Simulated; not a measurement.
**Run report: Si16O, geometry relaxation (part 3 of 3)**

Si16O (defect cell, 17 atoms in the cell); DFT r2SCAN, scalar-relativistic, plane waves, PAW, spin-polarised; cutoff 500 eV, 2×2×2 k-mesh, Gaussian smearing of 0.05 eV, collinear spins. It belongs to a series of runs on one base structure; here: end point A relaxed.

Geometry of the input (Å; fractional positions):
```
0.0000  5.4300  5.4300
5.4300  0.0000  5.4300
5.4300  5.4300  0.0000
Si 0.0000  0.0000  0.0000
Si 0.1250  0.1250  0.1250
Si -0.0000  0.0000  0.5000
Si 0.1250  0.1250  0.6250
Si -0.0000  0.5000  0.0000
Si 0.1250  0.6250  0.1250
Si -0.0000  0.5000  0.5000
Si 0.1250  0.6250  0.6250
Si 0.5000  -0.0000  0.0000
Si 0.6250  0.1250  0.1250
Si 0.5000  0.0000  0.5000
Si 0.6250  0.1250  0.6250
Si 0.5000  0.5000  0.0000
Si 0.6250  0.6250  0.1250
Si 0.5000  0.5000  0.5000
Si 0.6250  0.6250  0.6250
O  0.8802  0.3684  0.8691
```

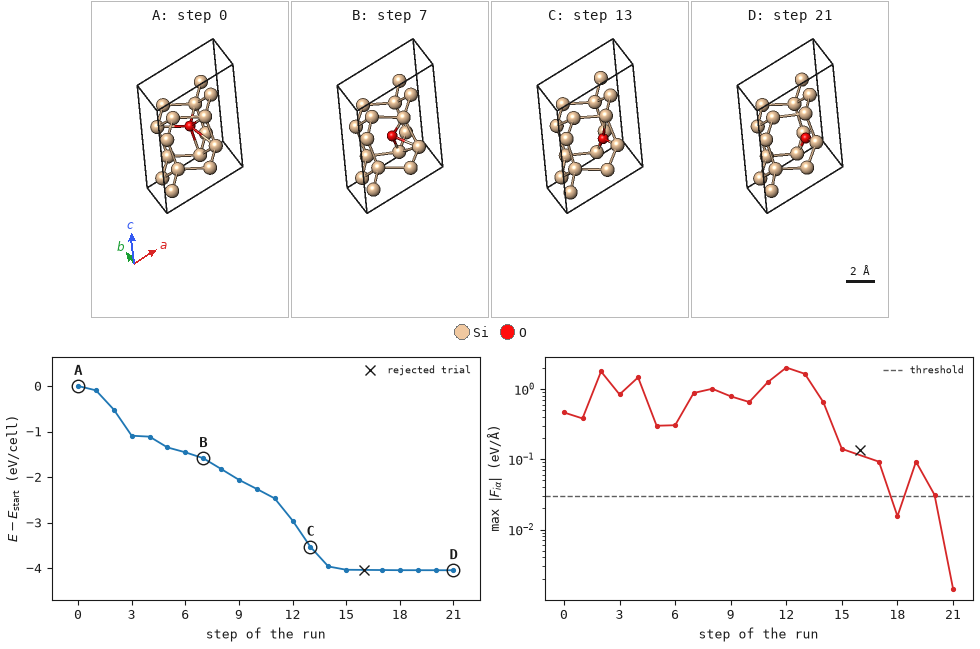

Figure 1. Frames of the relaxation (ball-and-stick view of the cell of the calculation (origin shifted), seen slightly off an axis) above the curves, on which the letters mark them (the first geometry is step 0 here and step 1 in the log).

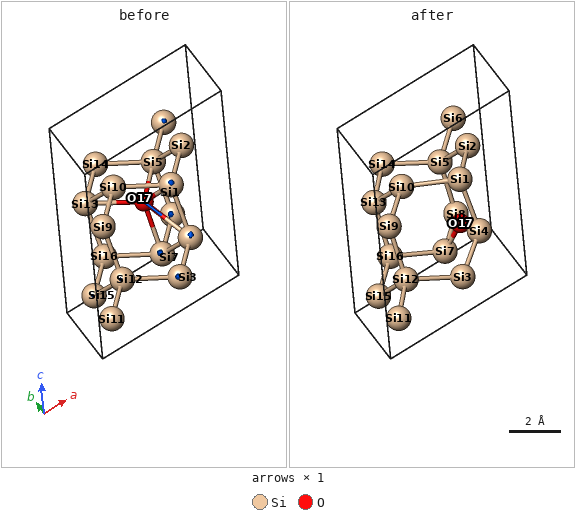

Figure 2. Before (left) and after (right) the relaxation, at one scale (ball-and-stick view of the cell of the calculation (origin shifted), seen slightly off an axis). The blue arrows give the displacements, at true length. O17 moves most: 1.42 Å. By element the largest moves are O 1.42 Å, Si 0.37 Å. The lattice vectors keep their values. Among the contacts that change: Si13–O17 2.385 → 3.574 Å, Si4–O17 2.647 → 1.643 Å, Si5–O17 2.398 → 3.130 Å, Si7–O17 2.315 → 1.643 Å. New near contacts form: Si4–O17 (2.65 → 1.64 Å), Si7–O17 (2.31 → 1.64 Å). Among the angles that change: Si4–O17–Si7 56.1° → 127.1°, Si6–Si7–O17 178.6° → 118.5°, Si1–Si4–O17 54.7° → 87.5°. The energy falls by 4.046 eV per cell of the calculation in 21 geometry steps. Largest force component: 0.46 eV/Å at the start, 0.0014 eV/Å at the end. The line search rejected the trial step at point 16 (counted from 0) and went back. (Atoms are counted from 1 in the order of the input.)

```
preconditioner: auto → Resta (q_TF=auto, 2.118 Å⁻¹)  ε∞=4.9  [insulator: Δε(μ)=0.679 eV  Ē_g=8.712 eV  σ=0.050 eV  W_gap=1.00  n_scr=58 (ndim 8)  ℏωp=17.1 eV  f_vac=0.000  D(μ)=0.00/eV (n_scr^D=0)  ε∞_Penn≈4.9]
spin=Collinear: Resta preconditioning applied to the charge; magnetization (m = ρ↑ − ρ↓) channel mixes plain (no charge-response kernel on spin).
the starting moments were not kept: the SCF closed with an absolute magnetisation of 1.2e-5 μB, where they sum to 1 μB in size (1 site). That is at most 0.1 of that sum. Measured as dr2_m measures the in/out step, that magnetisation stands 4.5e-12 eV from none, at or under the dr2_threshold of 1.0e-7 eV: it is no larger than a step whose dr2_m would equal this threshold.
Stability not checked: this state was not tested for a lower state beside it, because the mixer in use, unlike msr1, does not test its closes by its own steps (another_mixer; see scf.mixing.algorithm and scf.lower_state_search)
Magnetization: 0.0000 μB (35.0000 up, 35.0000 down)
Absolute magnetization: 0.0000 μB (∫|ρ↑−ρ↓|, with the PAW one-centre terms)
Spin contamination: 0.0000 ħ² per cell (⟨S²⟩ above its minimum at these occupations)
Per-site moments (μB) at R_I (Å): [(-3.0483415355652917e-7, 0.9574917801592139), (3.7024375515055276e-8, 0.9693102768220082), (-2.1630254767180306e-7, 0.9543119716762413), (1.1405967019909527e-8, 0.6775708062152219), (-1.9387933837186665e-8, 0.9693055044843959), (5.686144716346692e-8, 0.9543420308706021), (-3.0810707927469995e-8, 0.6776537105203781), (4.366838700467075e-7, 0.9574182106664855), (-1.718585032603286e-9, 0.9685476047675969), (8.77275355538415e-8, 0.9670450662573837), (1.0944374261471595e-7, 0.9535994075128253), (-2.0302798586289103e-8, 0.9687441197356372), (4.206439997493526e-8, 0.9687384945052258), (-2.486414738853293e-9, 0.96852887171253), (-8.7964209121947e-8, 0.9670147838132785), (-1.55635278294878e-7, 0.9536065267638207), (4.6523390224863076e-7, 0.6775708062152219)]
Free energy (F): -10792.265391 eV
Harris-Foulkes:  -10792.265391 eV  (|F-HF|=1.27e-10)
[...]
Internal energy: -10792.265391 eV  (E = F + TS)
E sigma→0 (E₀):  -10792.265391 eV
Fermi energy:    6.618378 eV
--- Per-component energies (eV) ---
  E_band       = 41.583372
  E_kinetic    = 838.816199
  E_local      = -1039.416833  (includes V_loc(G=0)·N_el)
  E_nonlocal   = 448.866117
  E_hartree    = 370.676926
  E_xc         = -901.595490
  E_vxc        = -907.550371  (∫ρ·V_xc dr)
  E_paw        = -8473.902956  (= ΣΔE_a)
  E_vpaw       = -78.846084  (= ΣTr[D̂ρ^β])
  E_aug_tail   = 0.001130  (compensation charges beyond the density's cutoff)
  E_vtau       = 38.359264  (kinetic-family band-sum trace: ∫τ·v_τ [+ j·A + Jᵃ·Aᵃ] dr)
  E_ewald      = -2034.455615
  E_core_change = -1.254869  (= ΣΔE_core)
  E_smearing   = -0.000000  (= −TS)
  E_closure    = -0.000000  (closes the sum)
  Σ components = -10792.265391   (vs F -10792.265391, Δ=0.00e0)
--- Forces (eV/Å), atoms counted from 1 ---
  atom   1  Si    -0.00007761     0.00100433     0.00021387
  atom   2  Si     0.00123391     0.00047124    -0.00023420
  atom   3  Si    -0.00000333    -0.00052104    -0.00034415
  atom   4  Si     0.00022830     0.00011842     0.00012424
  atom   5  Si    -0.00011241     0.00024882     0.00031432
  atom   6  Si    -0.00050490    -0.00009345     0.00024864
  atom   7  Si     0.00143776     0.00032857     0.00022066
  atom   8  Si     0.00003384     0.00023023    -0.00003552
  atom   9  Si     0.00013286    -0.00070703     0.00027562
  atom  10  Si    -0.00015958    -0.00017633     0.00010503
  atom  11  Si    -0.00014948    -0.00022406    -0.00020056
  atom  12  Si    -0.00005886    -0.00046889    -0.00077294
  atom  13  Si    -0.00045426    -0.00033924     0.00011153
  atom  14  Si    -0.00014571    -0.00001483    -0.00025041
  atom  15  Si     0.00009933    -0.00031666    -0.00075581
  atom  16  Si    -0.00060146     0.00007565    -0.00002525
  atom  17  O     -0.00090051     0.00038541     0.00100208
  max |Σ_I F_I| component: 2.85e-6 eV/Å
--- Relaxed structure (22 steps of the walk, 21 accepted, 0 SCFs on fresh bases) ---
  F+E_penalty+E_count = -10792.26539069 eV   max|allowed force component| = 1.438e-3 eV/Å
  atoms:
    - { symbol: Si, position: [-0.0015710847124998477, -0.04672529067181441, 0.04160344834827427] }
    - { symbol: Si, position: [0.11234122903897596, 0.1277468070516969, 0.12859923705299942] }
    - { symbol: Si, position: [-0.026275720891658517, 0.04804419734377581, 0.5007229992089874] }
    - { symbol: Si, position: [0.12703330331603513, 0.0813056978435085, 0.671548859376311] }
    - { symbol: Si, position: [-0.008474551110202316, 0.5035006826645315, 0.0011146154777024186] }
    - { symbol: Si, position: [0.13014851649037076, 0.583056960008608, 0.15505663557653898] }
    - { symbol: Si, position: [-0.023754218469318744, 0.5503357537885634, 0.5123421781533597] }
    - { symbol: Si, position: [0.10538003282594888, 0.6778703217883387, 0.625696718213423] }
    - { symbol: Si, position: [0.48709992608078634, 0.00297740489492751, 0.006383331703475104] }
    - { symbol: Si, position: [0.6249732058090169, 0.11361650300442228, 0.13197751099919208] }
    - { symbol: Si, position: [0.4920064379371495, 0.0006177661081591401, 0.5056608713330182] }
    - { symbol: Si, position: [0.599656568672386, 0.14253407746524166, 0.6322037977880857] }
    - { symbol: Si, position: [0.5041706333544461, 0.489167492256404, 0.00649106003650074] }
    - { symbol: Si, position: [0.616768139585244, 0.6285272637363406, 0.12871878335425313] }
    - { symbol: Si, position: [0.47884608969642617, 0.5180778780471996, 0.5028111725067186] }
    - { symbol: Si, position: [0.61116381993014, 0.6318920587276119, 0.6303806078551304] }
    - { symbol: O, position: [1.0506898724467546, 0.3158414259424863, 0.6877439730160295] }
```

## Trajectory as extended XYZ (Å, eV, eV/Å), 6 of the 22 frames kept, from step=1 to step=22
```
17
Lattice="0.0000 5.4300 5.4300 5.4300 0.0000 5.4300 5.4300 5.4300 0.0000" Properties=species:S:1:pos:R:3:forces:R:3 step=1 energy=-10788.21951
Si    0.0000    0.0000    0.0000    0.4639  -0.4212   0.4229
Si    1.3575    1.3575    1.3575    0.0243   0.2406  -0.0071
Si    2.7150    2.7150    0.0000   -0.1094   0.1003   0.0996
Si    4.0725    4.0725    1.3575   -0.2721   0.0026   0.0039
Si    2.7150    0.0000    2.7150   -0.2992  -0.2864  -0.2871
Si    4.0725    1.3575    4.0725   -0.0990  -0.0049  -0.0089
Si    5.4300    2.7150    2.7150    0.4566   0.4154  -0.4147
Si    6.7875    4.0725    4.0725    0.0245  -0.0084   0.2378
Si    0.0000    2.7150    2.7150    0.0911   0.0983  -0.0988
Si    1.3575    4.0725    4.0725    0.0270   0.0115  -0.2489
Si    2.7150    5.4300    2.7150   -0.1110  -0.1013  -0.1021
Si    4.0725    6.7875    4.0725    0.0139   0.0002   0.0011
Si    2.7150    2.7150    5.4300   -0.3181   0.3062   0.3064
Si    4.0725    4.0725    6.7875    0.1706   0.0003   0.0017
Si    5.4300    5.4300    5.4300    0.0910  -0.0980   0.0975
Si    6.7875    6.7875    6.7875    0.0272  -0.2467   0.0129
O     6.7193    9.4985    6.7798   -0.1820  -0.0085  -0.0162
17
Lattice="0.0000 5.4300 5.4300 5.4300 0.0000 5.4300 5.4300 5.4300 0.0000" Properties=species:S:1:pos:R:3:forces:R:3 step=5 energy=-10789.33186
Si    0.2203   -0.2713    0.2667   -0.6640   1.2245  -1.0810
Si    1.3840    1.4072    1.3815    0.1112  -0.1620   0.1979
Si    2.6849    2.6797   -0.0377   -0.1380  -0.0258  -0.0248
Si    3.7939    4.0832    1.3683   -0.0904   0.0595   0.0451
Si    2.7980    0.0805    2.7948   -0.0805  -0.2055  -0.2141
Si    4.2320    1.3867    4.0960    0.0373   0.0205   0.0216
Si    5.6449    2.9760    2.4473   -0.6838  -1.1640   1.3469
Si    6.8132    4.0976    4.1194    0.1052   0.1874  -0.1387
Si    0.0015    2.7311    2.6977   -0.0339   0.1470  -0.1390
Si    1.3837    4.0673    4.0010    0.0871  -0.1054   0.1210
Si    2.6914    5.4792    2.7616   -0.1227   0.0426   0.0472
Si    4.1165    6.7953    4.0797    0.0385   0.0159   0.0089
Si    2.7507    2.6781    5.3928    0.1351   0.0531   0.0377
Si    4.0478    4.0810    6.7949   -0.2304   0.0296   0.0310
Si    5.4314    5.4133    5.4447   -0.0257  -0.1427   0.1487
Si    6.8130    6.7178    6.7799    0.0878   0.0868  -0.0963
O     6.2121    9.3958    6.6912    1.4669  -0.0620  -0.3123
17
Lattice="0.0000 5.4300 5.4300 5.4300 0.0000 5.4300 5.4300 5.4300 0.0000" Properties=species:S:1:pos:R:3:forces:R:3 step=9 energy=-10790.04131
Si    0.1116   -0.1128    0.1129    0.1564   0.1141  -0.5968
Si    1.3697    1.3433    1.4109    0.1522   0.0571   0.0622
Si    2.6720    2.7460    0.0309   -0.2672   0.0097   0.0089
Si    3.8858    4.1416    1.4239    0.2787  -0.4271  -0.4661
Si    2.8026    0.0388    2.7525   -0.1023  -0.1843  -0.1856
Si    4.2321    1.3373    4.0493    0.1968   0.1112   0.1133
Si    5.5424    2.8259    2.6031    0.2119  -0.5865   0.1028
Si    6.8010    4.1269    4.0579    0.1444   0.0515   0.0543
Si    0.0643    2.7752    2.7338    0.0316   0.0601  -0.0599
Si    1.4900    4.1009    4.0379    0.0884  -0.1331   0.1424
Si    2.8174    5.5762    2.8620    0.0523   0.0206   0.0387
Si    4.1902    6.9083    4.1933    0.0147   0.0133   0.0130
Si    2.8285    2.6658    5.3794   -0.0640   0.0956   0.0926
Si    4.0987    4.0715    6.7858   -0.0050   0.0076   0.0078
Si    5.4949    5.4490    5.4899    0.0335  -0.0561   0.0608
Si    6.9225    6.7526    6.8144    0.0868   0.1327  -0.1259
O     5.6956    9.0521    6.3421   -1.0092   0.7134   0.7376
17
Lattice="0.0000 5.4300 5.4300 5.4300 0.0000 5.4300 5.4300 5.4300 0.0000" Properties=species:S:1:pos:R:3:forces:R:3 step=14 energy=-10791.75251
Si   -0.0754    0.0924   -0.1102   -0.1107   0.8959  -0.5148
Si    1.3358    1.2958    1.3516   -0.0859   0.0748  -0.0323
Si    2.7420    2.4953   -0.0732    0.2620   0.3002   0.1993
Si    3.8053    4.2338    0.9984    1.6483  -0.7330   0.7191
Si    2.8156    0.0797    2.7196   -0.0442   0.0269  -0.0179
Si    4.1805    1.5928    3.9242   -0.3185  -0.3072   0.0780
Si    5.8089    2.7205    2.7621   -0.1812   1.1317  -0.6841
Si    6.9961    4.1228    4.1593   -0.0262  -0.1993   0.1905
Si    0.0896    2.7412    2.7277   -0.0449  -0.1282  -0.0135
Si    1.3645    4.0851    4.1831   -0.0239  -0.2542  -0.3098
Si    2.7843    5.2730    2.7623   -0.1564   0.4811  -0.0044
Si    4.2277    6.6850    4.0074   -0.1596  -0.0119   0.0949
Si    2.8237    2.7558    5.4585   -0.0391   0.0283  -0.0285
Si    4.1540    4.1164    6.8275    0.1411  -0.0383  -0.0181
Si    5.5624    5.4376    5.4938    0.0903  -0.0216  -0.1044
Si    7.0045    6.7367    6.8366   -0.0504  -0.2286  -0.0230
O     5.3999    9.3346    7.0509   -0.9007  -1.0167   0.4689
17
Lattice="0.0000 5.4300 5.4300 5.4300 0.0000 5.4300 5.4300 5.4300 0.0000" Properties=species:S:1:pos:R:3:forces:R:3 step=18 energy=-10792.26111
Si   -0.0377    0.2469   -0.2721   -0.0190  -0.0227   0.0315
Si    1.3700    1.3341    1.3029    0.0092   0.0001   0.0033
Si    2.9374    2.6087    0.1022    0.0110  -0.0058   0.0015
Si    4.1031    4.3276    1.1161    0.0925  -0.0246   0.0442
Si    2.7136   -0.0215    2.6847    0.0015  -0.0031  -0.0037
Si    3.9889    1.5706    3.8603    0.0015  -0.0045  -0.0040
Si    5.7801    2.6299    2.8470   -0.0389   0.0566  -0.0309
Si    7.0326    3.9938    4.2394    0.0081  -0.0064   0.0061
Si    0.0426    2.6998    2.6785   -0.0046  -0.0017   0.0002
Si    1.3342    4.1154    4.0360    0.0083  -0.0045  -0.0083
Si    2.8075    5.3765    2.7163   -0.0090   0.0090  -0.0004
Si    4.2101    6.7124    4.0613    0.0015  -0.0024  -0.0026
Si    2.6841    2.7651    5.4155    0.0003   0.0050   0.0099
Si    4.0952    4.0581    6.7772    0.0074  -0.0024  -0.0006
Si    5.5372    5.3475    5.4471   -0.0040  -0.0027  -0.0066
Si    6.9063    6.6944    6.7916   -0.0073  -0.0059  -0.0193
O     5.5140    9.3392    7.2756   -0.0585   0.0161  -0.0203
17
Lattice="0.0000 5.4300 5.4300 5.4300 0.0000 5.4300 5.4300 5.4300 0.0000" Properties=species:S:1:pos:R:3:forces:R:3 step=22 energy=-10792.26539
Si   -0.0278    0.2174   -0.2622   -0.0001   0.0010   0.0002
Si    1.3920    1.3083    1.3037    0.0012   0.0005  -0.0002
Si    2.9798    2.5762    0.1182    0.0000  -0.0005  -0.0003
Si    4.0880    4.3363    1.1313    0.0002   0.0001   0.0001
Si    2.7401   -0.0400    2.6880   -0.0001   0.0002   0.0003
Si    4.0080    1.5487    3.8727   -0.0005  -0.0001   0.0002
Si    5.7703    2.6530    2.8593    0.0014   0.0003   0.0002
Si    7.0784    3.9697    4.2530    0.0000   0.0002   0.0000
Si    0.0508    2.6796    2.6611    0.0001  -0.0007   0.0003
Si    1.3336    4.1102    4.0105   -0.0002  -0.0002   0.0001
Si    2.7491    5.4173    2.6749   -0.0001  -0.0002  -0.0002
Si    4.2068    6.6890    4.0301   -0.0001  -0.0005  -0.0008
Si    2.6914    2.7729    5.3938   -0.0005  -0.0003   0.0001
Si    4.1118    4.0480    6.7620   -0.0001   0.0000  -0.0003
Si    5.5434    5.3304    5.4133    0.0001  -0.0003  -0.0008
Si    6.8541    6.7416    6.7498   -0.0006   0.0001   0.0000
O     5.4495    9.4397    7.4203   -0.0009   0.0004   0.0010
```

## Summary

- outcome: converged
- electrons treated: 70
- free energy: −10792.2654 eV
- Fermi energy: 6.618 eV
- net moment of the cell: 0.00 μB
- integrated absolute moment: 0.00 μB
- final volume: 320.21 Å³
- largest force (length of the vector) at the end: 0.001 eV/Å
- wall time: 13 min (CPU time 49 min)
- peak memory: 1.9 GiB

Notes on the run: starting moments were lost or changed. The k-point mesh may be coarse for a cell of this size, so the results may not be converged.

Hardware used: 4 threads of Intel Xeon Platinum 8259CL (Skylake/Cascade Lake). The host was shared with other jobs. The program was a development build.
